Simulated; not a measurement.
System: ZnCdTe2 (ordered alloy on zincblende lattice), space group R3m (No. 160), 4 atoms in the primitive cell, relaxed with r2SCAN.

Space group R3m:H (No. 160). a = 4.471 Å, b = 4.471 Å, c = 22.070 Å, α = 90.00°, β = 90.00°, γ = 120.00°
| atom | site | symmetry | x | y | z |
| --- | --- | --- | --- | --- | --- |
| Zn | 3a | 3m | 0.6667 | 0.3333 | 0.3329 |
| Cd | 3a | 3m | 0.3333 | 0.6667 | 0.1682 |
| Te | 3a | 3m | 0.3333 | 0.6667 | 0.2962 |
| Te | 3a | 3m | 0.0000 | 0.0000 | 0.1193 |

Method: PBE, built-in PAW set, no spin polarisation, no spin-orbit coupling, 6×6×6 k mesh, 420 eV cutoff, Fermi-Dirac smearing of 0.02 eV.

Predict the main features of the band structure and density of states. The path is Γ–T–H2|H0–L–Γ–S0|S2–F–Γ.

The bands leave a gap. The gap along this path is 0.71 eV and direct: both edges lie at Γ. Two bands meet at the valence-band top at Γ: it is doubly degenerate (spin aside). The next level lies only 0.16 eV lower. The direct gaps are 2.43 eV at F, 1.81 eV at T and 0.71 eV at Γ.

Spin-orbit coupling is left out, which matters for Te. LDA, GGA and most meta-GGA functionals understate gaps. The cell was built by a generator and needn't be a form met in nature. In reduced coordinates of the cell that was run, L is (0.5, 0, 0) and F is (0.5, 0.5, 0).

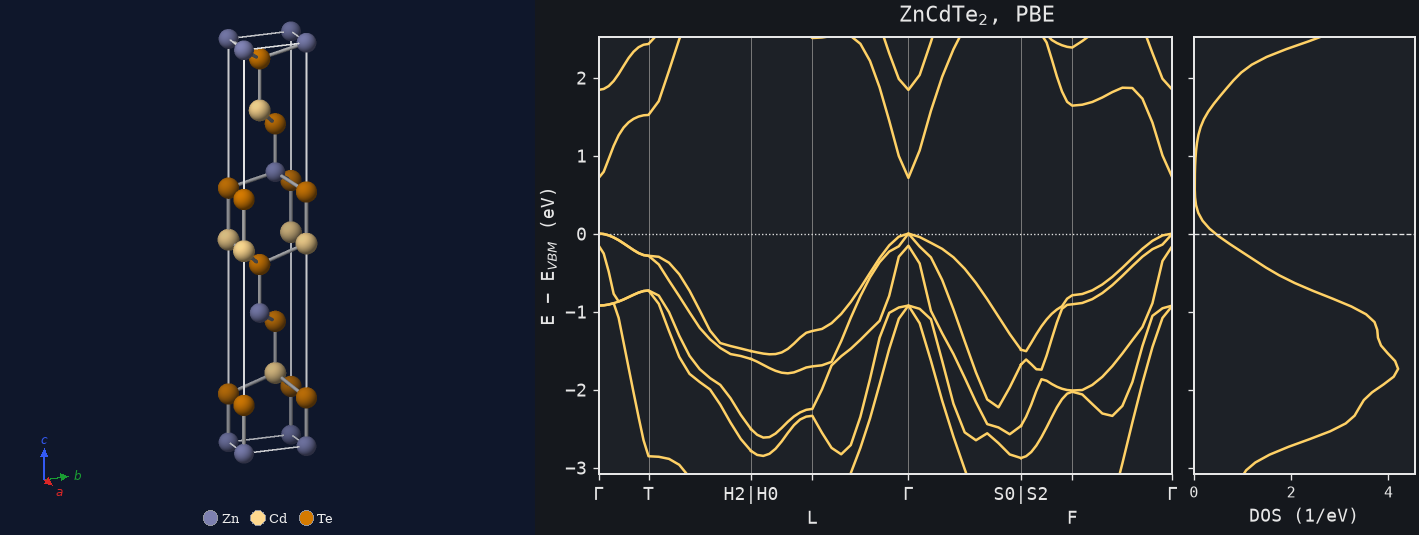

Band structure and density of states, beside the structure. Energies are counted from the top of the valence band. The DOS curve is built from the levels of the k mesh with Gaussians 0.55 eV wide, which also blur the band edges; ripples of that width can come from the mesh.

Timing: the PBE band structure behind this (4 atoms in its input) took 22 s of wall time on 2 threads (processor not recorded). The program was a development build.
